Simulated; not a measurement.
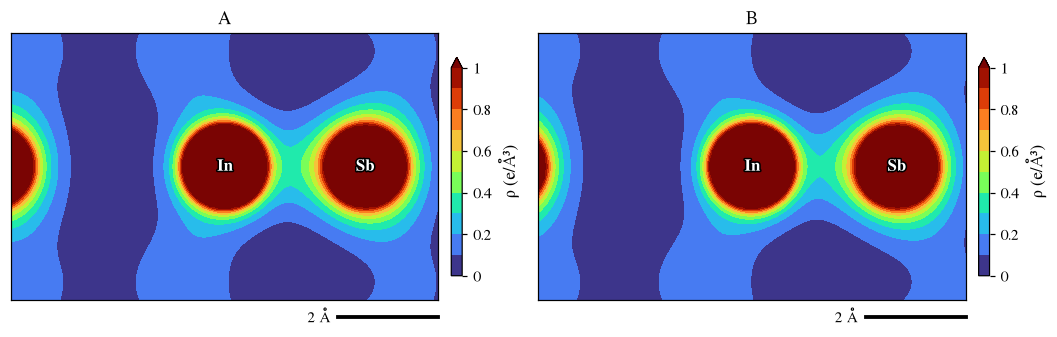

InSb. The valence electron density of two cells that differ in size and shape, on the (11̄0) plane of each (indices in the axes of the calculation cell), at one length scale and on one colour scale; one has 34.5 and the other 36.3 Å³ an atom.

Space group P6₃mc; started from the wurtzite prototype, which need not be the ambient phase.

Theory: DFT, r2SCAN with spin-orbit coupling, plane waves, PAW.

Core electrons are frozen (PAW), and the valence fields are smoothed inside the atomic spheres.

The larger cell:

```
In Sb
1.0
     4.62472    0.00000    0.00000
    -2.31236    4.00512    0.00000
     0.00000    0.00000    7.83837
In Sb
2 2
Direct
  0.33333 0.66667 0.00257
  0.66667 0.33333 0.50257
  0.33333 0.66667 0.37243
  0.66667 0.33333 0.87243
```

The smaller cell: a = 4.625 Å, b = 4.625 Å, c = 7.458 Å, α = 90.00°, β = 90.00°, γ = 120.00°.

> Which panel shows the smaller cell, and what does the compression change?

Panel A is the smaller cell, by 5 % in volume. From the larger cell to the smaller, one In–Sb contact goes from 2.90 to 2.81 Å, and the density at its midpoint from 0.32 to 0.36 e/Å³; the pressure goes from −1.2 to 0.9 GPa.

Run times: of two timed runs behind this (inputs of 4 atoms), the shorter needed 4.6 s of wall time and the longer 8.2 s, on one NVIDIA H100 GPU, with 2 threads of AMD EPYC 7R13 (Zen 3). The hosts were shared, so the times are rough. The program was a development build.
